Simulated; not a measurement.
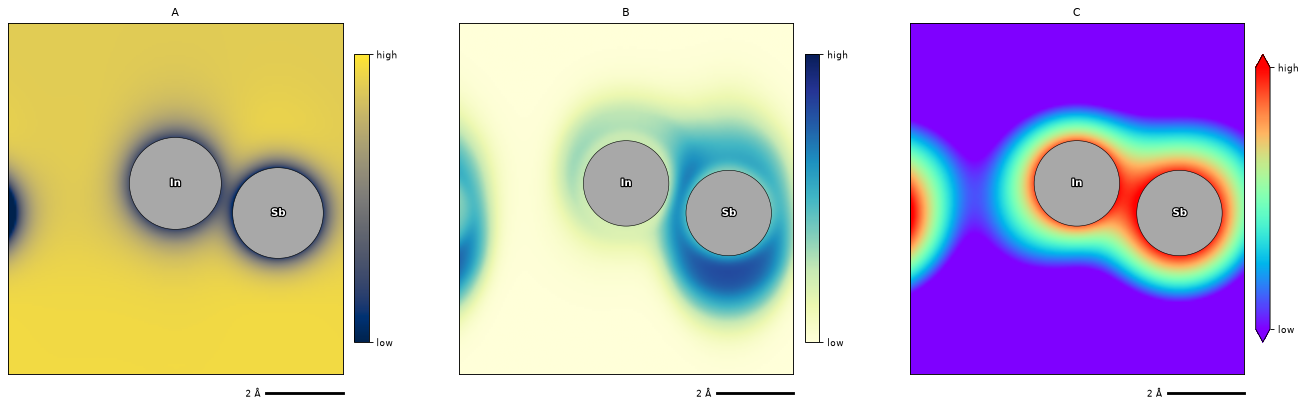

InSb (slab): 3 fields on the (110) plane of the calculation cell, a cut from vacuum to vacuum, with unlabelled colour scales. Grey discs cover the atomic cores.

Level of theory: DFT PBE+D3(BJ), scalar-relativistic, plane waves, PAW.

Q: Match the panels to the quantities (electron localisation function, electrostatic potential energy of an electron and valence pseudo-density).

A: Panel A: electrostatic potential energy of an electron (low next to the atoms, rising into the space between them). Panel B: electron localisation function. Panel C: valence pseudo-density. From the grid: In–Sb (2.79 Å): ρ is about 0.36 e/Å³ halfway; the ELF is about 0.60 at the midpoint.

A run of the PBE+D3(BJ) cell relaxation behind this (2 atoms in its input) took 39 s on one thread of Arm Neoverse V1, with a peak memory of 0.55 GiB. The host was shared, and the program was a development build.
